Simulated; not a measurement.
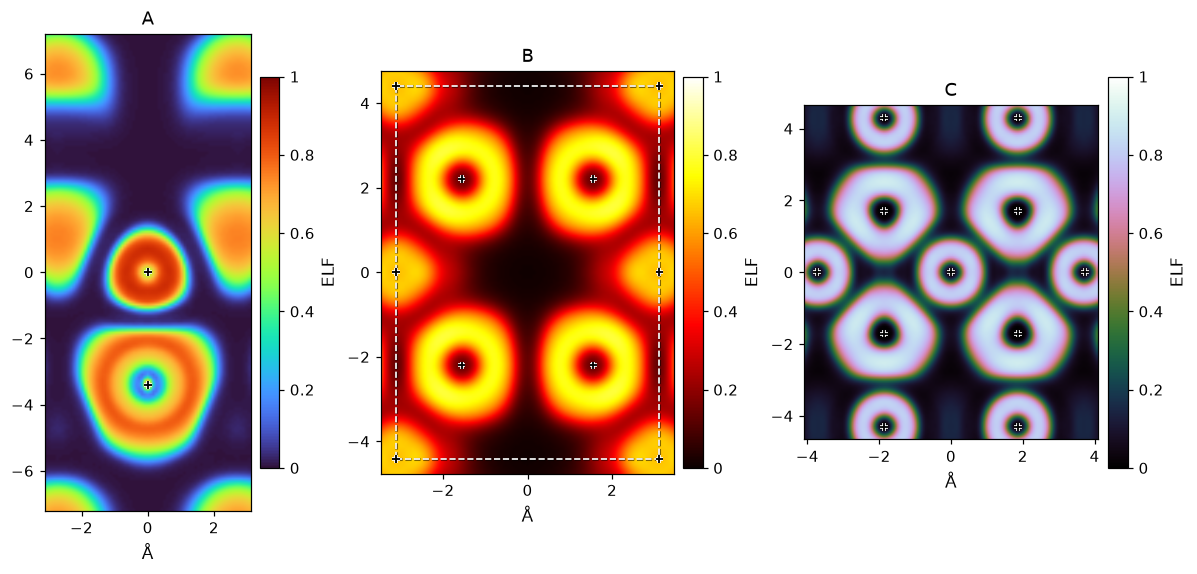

The ELF of 3 systems, each on a plane through atoms (crosses mark nuclei in the plane).

Computed with DFT, r2SCAN+rVV10, plane waves, PAW.

System 1: ZrS2, the (110) plane of the conventional cell. Space group P4₂/mnm; started from the rutile prototype, which need not be the ambient phase.

```yaml
crystal:
  lattice:
    - [6.09115, 0.00000, 0.00000]
    - [0.00000, 6.09115, 0.00000]
    - [0.00000, 0.00000, 3.73336]
  atoms:
    - { symbol: Zr, position: [0.00000, 0.00000, 0.00000] }
    - { symbol: Zr, position: [0.50000, 0.50000, 0.50000] }
    - { symbol: S, position: [0.30198, 0.30198, 0.00000] }
    - { symbol: S, position: [0.19802, 0.80198, 0.50000] }
    - { symbol: S, position: [0.80198, 0.19802, 0.50000] }
    - { symbol: S, position: [0.69802, 0.69802, 0.00000] }
```

System 2: KI, the (010) plane of the conventional cell. Space group R3m; a structure from a database of computed crystals, not necessarily the ambient phase; started from the BN-160 prototype, which need not be the ambient phase.

System 3: PtSe2, the (101) plane of the conventional cell. Space group Fm-3m; a structure from a database of computed crystals, not necessarily the ambient phase; started from the CaF2-225 prototype, which need not be the ambient phase.

```
CELL_PARAMETERS angstrom
6.23698 0.00000 0.00000
0.00000 6.23698 0.00000
0.00000 0.00000 6.23698
ATOMIC_POSITIONS crystal
Pt 0.00000 0.00000 0.00000
Pt 0.50000 0.50000 0.00000
Pt 0.50000 0.00000 0.50000
Pt 0.00000 0.50000 0.50000
Se 0.75000 0.25000 0.25000
Se 0.25000 0.75000 0.25000
Se 0.25000 0.25000 0.75000
Se 0.75000 0.75000 0.75000
Se 0.25000 0.25000 0.25000
Se 0.75000 0.75000 0.25000
Se 0.75000 0.25000 0.75000
Se 0.25000 0.75000 0.75000
```

Q: Match each panel to its system.

A: Panel A is system 2, KI: the plane holds K and I. K–I (3.40 Å): the ELF peaks at about 0.80 in the valence shell of I, 1.3 Å from its nucleus, and drops to about 0.05 between the two atoms: an ionic contact with no shared pair. Panel B is system 3, PtSe2: the plane holds Pt and Se. Pt–Se (2.70 Å): the ELF is about 0.35 at the midpoint and 0.25 at its lowest between the atoms. Panel C is system 1, ZrS2: the plane holds Zr and S. Zr–S (2.53 Å): the ELF peaks at about 0.85 in the valence shell of S, 0.8 Å from its nucleus, and is about 0.40 at the midpoint.

Wall times: r2SCAN+rVV10 single point (2 runs, 3 to 6 atoms), 5 to 17 s each; r2SCAN+rVV10 relaxation (2 atoms), 20 s. They ran on 2 threads of AMD EPYC 7R13 (Zen 3). Launch command of the longest: `dft run input.yaml --threads 2 --pin off --max-ram 29491MiB --backend cpu --events-out ev --progress --plain --runs-dir out`. This isn't a like-for-like benchmark. The hosts were shared, so the times are rough. The program was a development build.
